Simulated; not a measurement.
**Single-point calculation, with input and output: Gd2SO2 (part 2 of 2)**

Continued. System: Gd2SO2 (P-3m1, 20 atoms in the cell). Method: DFT PBE+U, scalar-relativistic, plane waves, PAW, Ueff = 6 eV on Gd f, spin-polarised; cutoff 420 eV, 2×2×2 k-mesh, Gaussian smearing of 0.02 eV, collinear spins. The structure was built on a prototype by a generator; it need not be a known phase. It belongs to a series of runs on one base structure; here: the perfect crystal in a cell of 20 atoms.

Geometry of the input (Å; fractional positions):
```
0.0000  0.0000  -6.7087
-7.7569  0.0000  0.0000
3.8785  6.7177  0.0000
Gd 0.7188  0.6667  0.3333
Gd 0.7188  0.1667  0.3333
Gd 0.7188  0.6667  0.8333
Gd 0.7188  0.1667  0.8333
Gd 0.2812  0.3333  0.1667
Gd 0.2812  0.8333  0.1667
Gd 0.2812  0.3333  0.6667
Gd 0.2812  0.8333  0.6667
O  0.3706  0.6667  0.3333
O  0.3706  0.1667  0.3333
O  0.3706  0.6667  0.8333
O  0.3706  0.1667  0.8333
O  0.6294  0.3333  0.1667
O  0.6294  0.8333  0.1667
O  0.6294  0.3333  0.6667
O  0.6294  0.8333  0.6667
S  1.0000  0.5000  0.5000
S  1.0000  -0.0000  0.5000
S  1.0000  0.5000  0.0000
S  1.0000  0.0000  0.0000
```

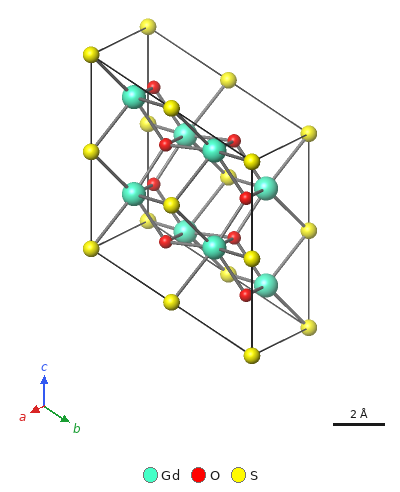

The input geometry (ball-and-stick view of the cell of the calculation, seen slightly off an axis). An atom can appear more than once, as a periodic image.

### Output, continued
```
--- Stress (GPa, compression-positive) ---
        0.071312       0.000000       0.000000
       -0.000000       0.071312      -0.000000
        0.000000      -0.000000       0.009298
  P = ⅓ Tr σ = 0.0506 GPa (0.506 kbar)
--- Band table (eV; the first three rows and the last of 8) ---
  k-point 0 ↑: bands = ["-32.8572", "-32.8252", "-32.8252", "-32.8252", "-32.8242", "-32.8143", "-32.8143", "-32.8143", "-10.9460", "-10.9460", "-10.9460", "-10.9038", "-10.9038", "-10.9038", "-10.8159", "-10.2734", "-10.2734", "-10.2734", "-10.2732", "-10.2732", "-10.2732", "-10.1678", "-10.1678", "-10.1678", "-10.1637", "-10.1637", "-10.1634", "-10.1634", "-10.1634", "-10.0938", "-10.0938", "-10.0899", "-5.8493", "-5.7599", "-5.2116", "-5.2116", "-5.2116", "-5.1734", "-5.1734", "-5.1734", "-0.2971", "-0.0289", "-0.0289", "-0.0289", "4.4340", "4.4537", "4.4537", "4.4537", "4.4591", "4.4591", "4.4614", "4.4614", "4.4614", "4.4630", "4.4630", "4.4630", "4.4802", "4.4802", "4.4816", "4.4816", "4.4816", "4.4962", "4.4962", "4.4962", "4.5134", "4.5134", "4.5134", "4.5168", "4.5168", "4.5168", "4.5336", "4.5336", "4.5336", "4.5357", "4.5362", "4.5362", "4.5362", "4.5478", "4.5478", "4.5478", "4.5508", "4.5508", "4.5591", "4.5591", "4.5591", "4.5593", "4.5595", "4.5595", "4.5701", "4.5701", "4.5701", "4.5724", "4.5738", "4.5738", "4.5738", "4.5824", "4.5824", "4.5824", "4.5857", "4.5887", "7.0428", "7.0428", "7.0428", "7.4489", "7.4489", "7.5427", "7.6793", "7.6793", "7.6793", "7.8374", "7.8374", "7.8374", "7.8376", "7.8376", "7.8707", "7.9086", "7.9086", "7.9086", "8.4941", "8.4941", "8.4941", "9.1171", "9.1171", "9.1171", "9.2533", "9.2533", "9.2533", "9.7211", "9.7211", "9.7211", "9.7891", "9.7891", "9.7891", "10.4203", "10.6208", "10.6208", "13.8601", "13.8979", "13.8979", "13.8979", "14.6749", "14.6749", "15.2667", "15.7179", "15.7179", "15.7179", "16.0307", "16.0307", "16.0307", "16.0738", "16.0738", "16.0738", "16.0988", "16.0988", "16.0988", "16.1059", "16.1059", "16.1059", "16.3271", "16.3271", "16.4769", "17.4652", "17.4652", "17.4710", "17.4710", "17.4710"]
  k-point 1 ↑: bands = ["-32.8425", "-32.8425", "-32.8253", "-32.8253", "-32.8180", "-32.8180", "-32.8143", "-32.8143", "-10.9128", "-10.9128", "-10.8394", "-10.8394", "-10.8177", "-10.8177", "-10.5524", "-10.5524", "-10.3873", "-10.3873", "-10.2860", "-10.2860", "-10.2465", "-10.2465", "-10.2462", "-10.2462", "-10.2201", "-10.2201", "-10.1472", "-10.1472", "-10.1277", "-10.1277", "-10.0992", "-10.0992", "-5.4991", "-5.4991", "-5.4213", "-5.4213", "-5.1845", "-5.1845", "-5.1497", "-5.1497", "-0.2000", "-0.2000", "-0.0430", "-0.0430", "4.4134", "4.4134", "4.4194", "4.4194", "4.4333", "4.4333", "4.4527", "4.4527", "4.4679", "4.4679", "4.4719", "4.4719", "4.4944", "4.4944", "4.4946", "4.4946", "4.4991", "4.4991", "4.5144", "4.5144", "4.5224", "4.5224", "4.5264", "4.5264", "4.5322", "4.5322", "4.5368", "4.5368", "4.5373", "4.5373", "4.5392", "4.5392", "4.5415", "4.5415", "4.5430", "4.5430", "4.5461", "4.5461", "4.5479", "4.5479", "4.5517", "4.5517", "4.5586", "4.5586", "4.5628", "4.5628", "4.5642", "4.5642", "4.5732", "4.5732", "4.5770", "4.5770", "4.5798", "4.5798", "4.6046", "4.6046", "6.8298", "6.8298", "7.4051", "7.4051", "7.4207", "7.4207", "7.6425", "7.6425", "7.6784", "7.6784", "7.9295", "7.9295", "8.0939", "8.0939", "8.3102", "8.3102", "8.4705", "8.4705", "8.6631", "8.6631", "8.8257", "8.8257", "8.8561", "8.8561", "9.0479", "9.0479", "9.0933", "9.0933", "9.4216", "9.4216", "9.4880", "9.4880", "10.0267", "10.0267", "10.1448", "10.1448", "13.8647", "13.8647", "14.3626", "14.3626", "15.1842", "15.1842", "15.5566", "15.5566", "15.6806", "15.6806", "15.9402", "15.9402", "15.9880", "15.9880", "16.1304", "16.1304", "16.2096", "16.2096", "16.4027", "16.4027", "16.6662", "16.6662", "16.6673", "16.6673", "16.7795", "16.7795", "17.0252", "17.0252", "17.3261", "17.3261"]
  k-point 2 ↑: bands = ["-32.8549", "-32.8264", "-32.8245", "-32.8245", "-32.8245", "-32.8150", "-32.8150", "-32.8150", "-10.9799", "-10.9799", "-10.9799", "-10.9071", "-10.9071", "-10.9071", "-10.7495", "-10.2619", "-10.2619", "-10.2619", "-10.2330", "-10.2330", "-10.2330", "-10.1830", "-10.1753", "-10.1753", "-10.1753", "-10.1614", "-10.1614", "-10.1614", "-10.1603", "-10.1603", "-10.0972", "-10.0972", "-5.8507", "-5.6907", "-5.2045", "-5.2045", "-5.2045", "-5.1876", "-5.1876", "-5.1876", "-0.3932", "-0.0212", "-0.0212", "-0.0212", "4.4523", "4.4523", "4.4523", "4.4547", "4.4547", "4.4573", "4.4582", "4.4582", "4.4582", "4.4636", "4.4636", "4.4717", "4.4717", "4.4717", "4.4854", "4.4854", "4.4854", "4.4945", "4.4990", "4.4990", "4.4990", "4.5042", "4.5042", "4.5042", "4.5234", "4.5234", "4.5234", "4.5259", "4.5259", "4.5259", "4.5288", "4.5492", "4.5492", "4.5492", "4.5545", "4.5545", "4.5545", "4.5565", "4.5565", "4.5565", "4.5624", "4.5624", "4.5624", "4.5627", "4.5627", "4.5627", "4.5635", "4.5635", "4.5752", "4.5752", "4.5860", "4.5885", "4.5924", "4.5924", "4.5924", "4.6654", "6.4737", "6.4737", "6.4737", "7.1582", "7.2623", "7.2623", "7.9227", "7.9227", "7.9227", "7.9492", "7.9492", "7.9492", "8.0043", "8.0043", "8.0219", "8.0219", "8.0219", "8.5557", "8.5557", "8.5557", "9.1583", "9.1836", "9.1836", "9.1836", "9.2268", "9.2446", "9.2446", "9.2446", "9.6847", "9.6847", "9.6847", "9.8368", "9.8368", "9.8368", "10.7195", "10.7195", "14.3360", "14.7398", "14.7398", "14.7398", "14.7711", "14.7711", "14.7711", "15.1510", "15.1510", "15.4881", "15.5615", "15.5615", "15.6509", "15.6509", "15.6509", "16.2946", "16.2946", "16.2946", "16.7522", "16.7522", "16.7522", "16.9422", "16.9422", "16.9422", "17.0255", "17.0627", "17.0627", "17.0627", "17.2256", "17.2256"]
  k-point 3 ↓: bands = ["-29.7737", "-29.7737", "-29.7506", "-29.7506", "-29.7441", "-29.7441", "-29.7374", "-29.7374", "-9.2814", "-9.2814", "-9.1422", "-9.1422", "-9.1271", "-9.1271", "-8.6913", "-8.6913", "-8.2064", "-8.2064", "-8.0942", "-8.0942", "-8.0460", "-8.0460", "-8.0073", "-8.0073", "-8.0006", "-8.0006", "-7.9270", "-7.9270", "-7.9247", "-7.9247", "-7.9074", "-7.9074", "-5.1961", "-5.1961", "-4.8496", "-4.8496", "-4.7070", "-4.7070", "-4.5689", "-4.5689",
      "-0.1803", "-0.1803", "0.0116", "0.0116", "7.1462", "7.1462", "7.2864", "7.2864", "7.4406", "7.4406", "7.5076", "7.5076", "7.6654", "7.6654", "7.8359", "7.8359", "7.8559", "7.8559", "8.0193", "8.0193", "8.2407", "8.2407", "8.3788", "8.3788", "8.5486", "8.5486", "9.2240", "9.2240", "9.2779", "9.2779", "9.6625", "9.6625", "9.7113", "9.7113", "9.7507", "9.7507", "10.0299", "10.0299", "10.0737", "10.0737",
      "14.6720", "14.6720", "14.6981", "14.6981", "14.9634", "14.9634", "15.0215", "15.0215", "15.4858", "15.4858", "15.5622", "15.5622", "15.5684", "15.5684", "15.7100", "15.7100", "15.7156", "15.7156", "15.7211", "15.7211", "15.7702", "15.7702", "15.7730", "15.7730", "15.7781", "15.7781", "15.8043", "15.8043", "15.8099", "15.8099", "15.8246", "15.8246", "15.8293", "15.8293", "15.8316", "15.8316", "15.8516", "15.8516", "15.8687", "15.8687",
      "15.8934", "15.8934", "15.9001", "15.9001", "15.9167", "15.9167", "15.9194", "15.9194", "15.9343", "15.9343", "15.9363", "15.9363", "15.9422", "15.9422", "15.9711", "15.9711", "16.0172", "16.0172", "16.1448", "16.1448", "16.1642", "16.1642", "16.3008", "16.3008", "16.3261", "16.3261", "16.7879", "16.7879", "16.8229", "16.8229", "16.9523", "16.9523", "17.1889", "17.1889", "17.5497", "17.5497", "17.5927", "17.5927", "17.5967", "17.5967",
      "17.8099", "17.8099", "18.2151", "18.2151", "18.2269", "18.2269"]
Occupation matrices written to [file]
--- Löwdin populations: 20 sites ---
  site symbol       q [e]    m [muB]
     0     Gd     17.0930     7.0453
     1     Gd     17.0930     7.0453
     2     Gd     17.0930     7.0453
     3     Gd     17.0930     7.0453
     4     Gd     17.0930     7.0453
     5     Gd     17.0930     7.0453
     6     Gd     17.0930     7.0453
     7     Gd     17.0930     7.0453
     8      O      6.6240    -0.0319
     9      O      6.6240    -0.0319
    10      O      6.6240    -0.0319
    11      O      6.6240    -0.0319
    12      O      6.6240    -0.0319
    13      O      6.6240    -0.0319
    14      O      6.6240    -0.0319
    15      O      6.6240    -0.0319
    16      S      6.4619    -0.0342
    17      S      6.4619    -0.0342
    18      S      6.4619    -0.0342
    19      S      6.4619    -0.0342
  spilling = 0.001928 (of n_electrons = 216.000000)
```

### File populations.tsv
```
# site	symbol	l	j	q_up	q_dn
# orbitals = lowdin
# n_electrons = 216.000000
# spilling = 0.001928
# projection_atom_Gd: [Kr 4d10] 4f7 5s2 5p6 5d1 6s2
# projection_atom_O: [He] 2s2 2p4
# projection_atom_S: [Ne] 3s2 3p4
0	Gd	0_5S	-	0.984200	0.986070
0	Gd	0_6S	-	0.192706	0.180835
0	Gd	1_5P	-	2.989018	2.985737
0	Gd	2_5D	-	0.906438	0.814722
0	Gd	3_4F	-	6.996808	0.056484
1	Gd	0_5S	-	0.984200	0.986070
1	Gd	0_6S	-	0.192706	0.180835
1	Gd	1_5P	-	2.989018	2.985737
1	Gd	2_5D	-	0.906438	0.814722
1	Gd	3_4F	-	6.996808	0.056484
2	Gd	0_5S	-	0.984200	0.986070
2	Gd	0_6S	-	0.192706	0.180835
2	Gd	1_5P	-	2.989018	2.985737
2	Gd	2_5D	-	0.906438	0.814722
2	Gd	3_4F	-	6.996808	0.056484
3	Gd	0_5S	-	0.984200	0.986070
3	Gd	0_6S	-	0.192706	0.180835
3	Gd	1_5P	-	2.989018	2.985737
3	Gd	2_5D	-	0.906438	0.814722
3	Gd	3_4F	-	6.996808	0.056484
4	Gd	0_5S	-	0.984200	0.986070
4	Gd	0_6S	-	0.192706	0.180835
4	Gd	1_5P	-	2.989018	2.985737
4	Gd	2_5D	-	0.906438	0.814722
4	Gd	3_4F	-	6.996808	0.056484
5	Gd	0_5S	-	0.984200	0.986070
5	Gd	0_6S	-	0.192706	0.180835
5	Gd	1_5P	-	2.989018	2.985737
5	Gd	2_5D	-	0.906438	0.814722
5	Gd	3_4F	-	6.996808	0.056484
6	Gd	0_5S	-	0.984200	0.986070
6	Gd	0_6S	-	0.192706	0.180835
6	Gd	1_5P	-	2.989018	2.985737
6	Gd	2_5D	-	0.906438	0.814722
6	Gd	3_4F	-	6.996808	0.056484
7	Gd	0_5S	-	0.984200	0.986070
7	Gd	0_6S	-	0.192706	0.180835
7	Gd	1_5P	-	2.989018	2.985737
7	Gd	2_5D	-	0.906438	0.814722
7	Gd	3_4F	-	6.996808	0.056484
8	O	0_2S	-	0.847468	0.849096
8	O	1_2P	-	2.448583	2.478842
9	O	0_2S	-	0.847468	0.849096
9	O	1_2P	-	2.448583	2.478842
10	O	0_2S	-	0.847468	0.849096
10	O	1_2P	-	2.448583	2.478842
11	O	0_2S	-	0.847468	0.849096
11	O	1_2P	-	2.448583	2.478842
12	O	0_2S	-	0.847468	0.849096
12	O	1_2P	-	2.448583	2.478842
13	O	0_2S	-	0.847468	0.849096
13	O	1_2P	-	2.448583	2.478842
14	O	0_2S	-	0.847468	0.849096
14	O	1_2P	-	2.448583	2.478842
15	O	0_2S	-	0.847468	0.849096
15	O	1_2P	-	2.448583	2.478842
16	S	0_3S	-	0.823600	0.825768
16	S	1_3P	-	2.390253	2.422247
17	S	0_3S	-	0.823600	0.825768
17	S	1_3P	-	2.390253	2.422247
18	S	0_3S	-	0.823600	0.825768
18	S	1_3P	-	2.390253	2.422247
19	S	0_3S	-	0.823600	0.825768
19	S	1_3P	-	2.390253	2.422247
```

### Results in brief

```csv
quantity,value
outcome,converged
space group (tolerance 0.01 Å),P-3m1 (164)
electrons treated,216
free energy,−82846.6230 eV
Fermi energy,12.281 eV
gap on the k-point mesh,3.12 eV
net moment of the cell,56.00 μB
integrated absolute moment,56.89 μB
pressure,0.05 GPa
largest force (length of the vector),0.008 eV/Å
hardware,"8 threads of AMD EPYC (Zen 3), 24 GiB of memory available, shared host"
wall time,8 s (CPU time 56 s)
peak memory,2.1 GiB
```

### Remarks

The electronic state found may not be the lowest one. DFT+U on an f shell has many self-consistent states, and spin–orbit coupling is left out here.
